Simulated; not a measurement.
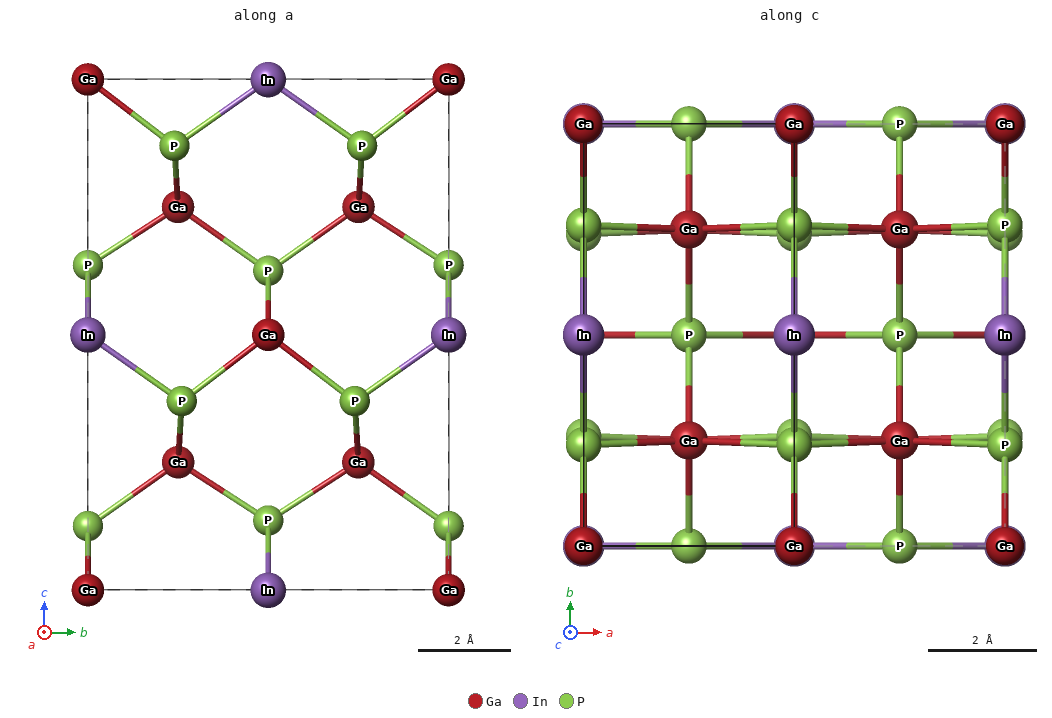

A ball-and-stick rendering, viewed along the a axis and along the c axis. A block of 2×1×1 cells is shown, with one conventional unit cell in solid outline.

InGa3P4, space group Amm2 (No. 38), a = 3.93 Å, b = 7.88 Å, c = 11.15 Å, α = 90.00°, β = 90.00°, γ = 90.00°.

The calculation used difference of finished runs, DFT, PBE with spin-orbit coupling, plane waves, PAW, with plane-wave cutoff 420 eV.

> Metal, semiconductor or insulator?

A semiconductor at this level, with a gap of 1.04 eV.

The starting point was a structure type filled with these elements by a generator (whether the compound takes this form wasn't checked). Earlier steps of the study may have refined or changed the cell and positions. It was the input of a calculation with the program.
